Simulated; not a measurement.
# What a change does: single-point calculation on IrO

System: IrO (2 atoms in the cell).
Method of run A: DFT PBE, scalar-relativistic, plane waves, PAW, no spin polarisation.

The structure was built on a prototype by a generator; it need not be a known phase. Text and figures count atoms from 1; the logs count them from 0 in places.

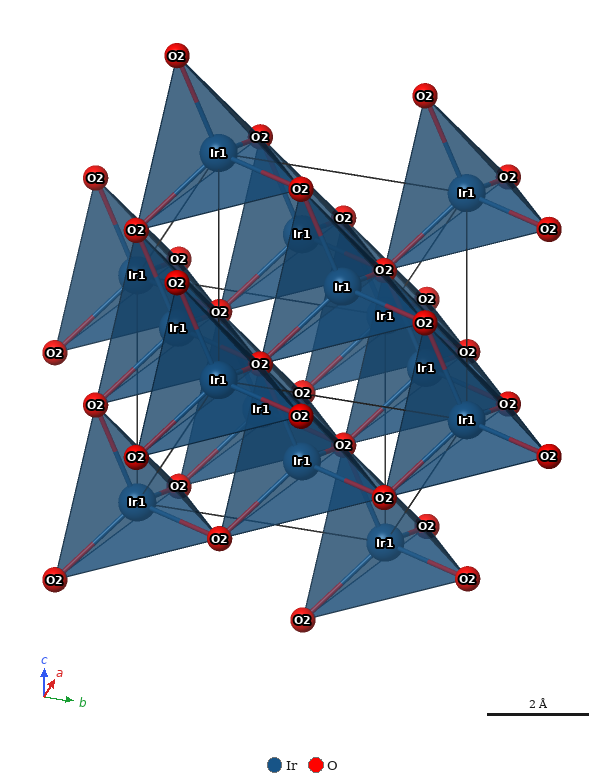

**Figure 1.** The structure as given in the input (polyhedral view of the cell 4 times as large as that of the calculation, set on its symmetry axes, seen at an oblique angle; polyhedra are completed across the faces of the cell; atoms are numbered from 1 in the order of the input). An atom can appear more than once, as a periodic image.

**Input file, run A**
```yaml
crystal:
  lattice:
    - [0.0, 2.6026921985, 2.6026921985]
    - [2.6026921985, 0.0, 2.6026921985]
    - [2.6026921985, 2.6026921985, 0.0]
  atoms:
    - { symbol: Ir, position: [0.0, 0.0, 0.0] }
    - { symbol: O, position: [0.25, 0.25, 0.25] }
basis:
  ecutwfc: 420
kpoints:
  mp_grid: { grid: [16, 16, 16] }
hamiltonian:
  xc: pbe
scf:
  occupations: { method: gaussian, width: 0.1 }
output:
  forces: true
  stress: true
  eigenvalues: true
```

Command:
```bash
dft run input.yaml --threads 1 --pin off --max-ram 2560MiB --backend cpu --events-out ev --progress --plain --runs-dir out
```

Hardware: 1 thread of Intel Xeon @ 2.50GHz (Skylake/Cascade Lake), 16 GiB of memory available, shared host.

**Output, shortened to warnings, some set-up lines, iterations and results (run A)**
```
Basis set: ecut = 420 eV, 701 PW (Γ), exchange–correlation on 50×50×50 points (8 copies of the dense FFT grid, shifted against one another)
Symmetry: 24 space group operations
k-points: 145 of 4096 (time reversal used)
Initial density: superposition of atomic densities (neutral atoms: chi_scale 0, normalization atom), corrected by the library's trained network
[...]
SCF iter   1: F=—  HF=-12498.066447 eV  |F-HF|=—  |Δ(HF+E_count)|=         —  Δρ=6.13e-3  dr2=1.61e-2  ethr=1.77e-3  ⟨swp⟩=4.9  Hψ=10091  notcnv=0
SCF iter   2: F=—  HF=-12498.066755 eV  |F-HF|=—  |Δ(HF+E_count)|=   3.08e-4  Δρ=1.17e-3  dr2=5.30e-4  ethr=7.02e-5  ⟨swp⟩=2.0  Hψ=3744  notcnv=0  defer=1
SCF iter   3: F=—  HF=-12498.066787 eV  |F-HF|=—  |Δ(HF+E_count)|=   3.14e-5  Δρ=2.64e-4  dr2=3.11e-5  ethr=2.31e-6  ⟨swp⟩=2.4  Hψ=3261  notcnv=0  defer=1
SCF iter   4: F=—  HF=-12498.066776 eV  |F-HF|=—  |Δ(HF+E_count)|=   1.07e-5  Δρ=7.84e-5  dr2=1.56e-6  ethr=1.35e-7  ⟨swp⟩=3.0  Hψ=3953  notcnv=0  defer=1
SCF iter   5: F=-12498.066775 eV  HF=-12498.066775 eV  |F-HF|=2.99e-8  |Δ(HF+E_count)|=   3.67e-7  Δρ=8.68e-6  dr2=1.46e-8  ethr=6.79e-9  ⟨swp⟩=2.8  Hψ=3689  notcnv=0  defer=1
SCF iter   6: F=-12498.066775 eV  HF=-12498.066775 eV  |F-HF|=1.15e-10  |Δ(HF+E_count)|=   3.50e-8  Δρ=1.63e-6  dr2=5.41e-10  ethr=6.36e-11  ⟨swp⟩=2.7  Hψ=7512  notcnv=0
SCF 1 converged in 6 iterations: F = -12498.066775 eV  dr2 = 5.41e-10
SCF converged after 6 iterations
Free energy (F): -12498.066775 eV
Harris-Foulkes:  -12498.066775 eV  (|F-HF|=1.15e-10)
Internal energy: -12498.053438 eV  (E = F + TS)
E sigma→0 (E₀):  -12498.060107 eV
Entropy (-TS):   -0.013337 eV (-6.669 meV/atom)
Fermi energy:    10.071030 eV
--- Per-component energies (eV) ---
  E_band       = -323.820640
  E_kinetic    = 787.580889
  E_local      = -2228.066501  (includes V_loc(G=0)·N_el)
  E_nonlocal   = 122.218064
  E_hartree    = 822.937295
  E_xc         = -335.090105
  E_vxc        = -385.090897  (∫ρ·V_xc dr)
  E_paw        = -9380.356178  (= ΣΔE_a)
  E_vpaw       = -266.340012  (= ΣTr[D̂ρ^β])
  E_aug_tail   = 0.002339  (compensation charges beyond the density's cutoff)
  E_ewald      = -2287.279241
  E_smearing   = -0.013337  (= −TS)
  E_closure    = 0.000000  (closes the sum)
  Σ components = -12498.066775   (vs F -12498.066775, Δ=0.00e0)
--- Forces (eV/Å), atoms counted from 1 ---
  atom   1  Ir    -0.00000000    -0.00000000    -0.00000000
  atom   2  O      0.00000000    -0.00000000     0.00000000
  max |Σ_I F_I| component: 5.55e-17 eV/Å
--- Stress (GPa, compression-positive) ---
      -24.530599       0.000000       0.000000
        0.000000     -24.530599      -0.000000
        0.000000      -0.000000     -24.530599
  P = ⅓ Tr σ = -24.5306 GPa (-245.306 kbar)
```

For run B the input was changed thus:
```diff
-    - { symbol: Ir, position: [0.0, 0.0, 0.0] }
+    - { symbol: Ir, position: [0.0, 0.0, 0.0], spin: 2.5 }
+  populations: true
+  write_density: true
+  write_potential: true
+  elf: true
+  volumetric_format: npy
+magnetization:
+  spin_polarized: true
```

What does this change do to the results?

The energy is the same within 0.01 meV per atom. With spin allowed, the absolute moment of the cell comes to 0.00 μB. On the same kind of shared host run B took about 9.3 times as long. The two runs start from different initial densities, which also moves the count.

**Output, shortened to warnings, some set-up lines, iterations and results (run B)**
```
WARN: the starting moments were not kept: the SCF closed with an absolute magnetisation of 2.2e-5 μB, where they sum to 2.5 μB in size (1 site). That is at most 0.1 of that sum. Measured as dr2_m measures the in/out step, that magnetisation stands 1.9e-10 eV from none, at or under the dr2_threshold of 1.0e-7 eV: it is no larger than a step whose dr2_m would equal this threshold. The system may …
Basis set: ecut = 420 eV, 701 PW (Γ), exchange–correlation on 50×50×50 points (8 copies of the dense FFT grid, shifted against one another)
Symmetry: 24 space group operations
k-points: 145 of 4096 (time reversal used)
Initial density: superposition of atomic densities (chi_scale 0.1, normalization cell, long waves kept (reshape's long-wave potential 0.00 eV rms))
[...]
SCF iter   1: F=—  HF=-12498.361036 eV  |F-HF|=—  |Δ(HF+E_count)|=         —  Δρ=9.92e-2 (↑5.95e-2 ↓9.92e-2)  dr2=4.53e0  dr2_m=1.11e0  M=0.561 μB ∫|m|=0.581 μB  β_m=0.30  …
SCF iter   2: F=—  HF=-12498.036725 eV  |F-HF|=—  |Δ(HF+E_count)|=   3.24e-1  Δρ=5.45e-2 (↑2.88e-2 ↓5.45e-2)  dr2=5.81e-1  dr2_m=4.45e-1  M=0.696 μB ∫|m|=0.697 μB  β_m=0.41  …
SCF iter   3: F=—  HF=-12498.064687 eV  |F-HF|=—  |Δ(HF+E_count)|=   2.80e-2  Δρ=2.63e-2 (↑1.66e-2 ↓2.63e-2)  dr2=8.06e-2  dr2_m=1.24e-1  M=0.606 μB ∫|m|=0.607 μB  β_m=0.65  …
SCF iter   4: F=—  HF=-12498.059188 eV  |F-HF|=—  |Δ(HF+E_count)|=   5.50e-3  Δρ=5.25e-3 (↑5.25e-3 ↓4.65e-3)  dr2=3.35e-3  dr2_m=6.76e-3  M=0.330 μB ∫|m|=0.333 μB  β_m=0.83  …
SCF iter   5: F=—  HF=-12498.065784 eV  |F-HF|=—  |Δ(HF+E_count)|=   6.60e-3  Δρ=2.37e-3 (↑1.99e-3 ↓2.37e-3)  dr2=2.43e-4  dr2_m=1.42e-3  M=0.158 μB ∫|m|=0.160 μB  β_m=0.91  …
[... 7 lines ...]
SCF 1 converged in 12 iterations: F = -12498.066775 eV  dr2 = 4.95e-9
SCF iter   1: F=—  HF=-12498.066775 eV  |F-HF|=—  |Δ(HF+E_count)|=         —  Δρ=1.76e-6 (↑1.69e-6 ↓1.76e-6)  dr2=4.95e-9  dr2_m=5.92e-12  M=-0.000 μB ∫|m|=0.000 μB  …
SCF iter   2: F=—  HF=-12498.075529 eV  |F-HF|=—  |Δ(HF+E_count)|=   8.75e-3  Δρ=1.72e-2 (↑1.25e-2 ↓1.72e-2)  dr2=2.46e-1  dr2_m=2.08e-2  M=0.820 μB ∫|m|=0.826 μB  …
SCF iter   3: F=—  HF=-12498.059013 eV  |F-HF|=—  |Δ(HF+E_count)|=   1.65e-2  Δρ=3.10e-3 (↑3.10e-3 ↓2.31e-3)  dr2=2.30e-3  dr2_m=1.82e-3  M=0.470 μB ∫|m|=0.474 μB  …
SCF iter   4: F=—  HF=-12498.066779 eV  |F-HF|=—  |Δ(HF+E_count)|=   7.77e-3  Δρ=1.55e-4 (↑1.43e-4 ↓1.55e-4)  dr2=3.59e-5  dr2_m=5.27e-7  M=0.007 μB ∫|m|=0.007 μB  …
an SCF towards Hund's moment on open shells that bore less, with the run's symmetry operations kept, reached no lower state that the run goes on to. This is no proof of a minimum
WARN: the starting moments were not kept: the SCF closed with an absolute magnetisation of 2.2e-5 μB, where they sum to 2.5 μB in size (1 site). That is at most 0.1 of that sum. Measured as dr2_m measures the in/out step, that magnetisation stands 1.9e-10 eV from none, at or under the dr2_threshold …
SCF converged after 12 iterations
Magnetization: -0.0000 μB (11.5000 up, 11.5000 down)
Absolute magnetization: 0.0000 μB (∫|ρ↑−ρ↓|, with the PAW one-centre terms)
Spin contamination: 0.0000 ħ² per cell (⟨S²⟩ above its minimum at these occupations)
Per-site moments (μB) at R_I (Å): [(-1.582931920429432e-5, 0.9297739943796857), (-1.5485422042696683e-6, 0.9297739943796857)]
Free energy (F): -12498.066775 eV
Harris-Foulkes:  -12498.066775 eV  (|F-HF|=4.49e-9)
Internal energy: -12498.053438 eV  (E = F + TS)
E sigma→0 (E₀):  -12498.060107 eV
Entropy (-TS):   -0.013337 eV (-6.669 meV/atom)
Fermi energy:    10.071028 eV
--- Per-component energies (eV) ---
  E_band       = -323.820827
  E_kinetic    = 787.580965
  E_local      = -2228.066403  (includes V_loc(G=0)·N_el)
  E_nonlocal   = 122.218110
[...]
```

**The two runs side by side**

```csv
quantity,run A,run B
outcome,converged,converged
free energy per atom (eV),−6249.0334,−6249.0334
"energy per atom, smearing taken to zero (eV)",−6249.0301,−6249.0301
gap on the mesh (eV),0.00,0.00
pressure (GPa),−24.53,−24.53
largest force (eV/Å),0.000,0.000
SCF iterations,6,–
irreducible k-points,145,145
plane waves at Γ,701,701
net moment of the cell (μB),–,0.00
absolute moment of the cell (μB),–,0.00
wall time (shared host),5 s,47 s
```

For both runs: Spin–orbit coupling is left out, which matters for Ir. The cell is under a tension of 25 GPa at this level, so it is not at its volume of zero pressure. For run A: The cell holds an odd number of electrons but the run has no spin polarisation. For run B: Warnings: starting moments were lost or changed.
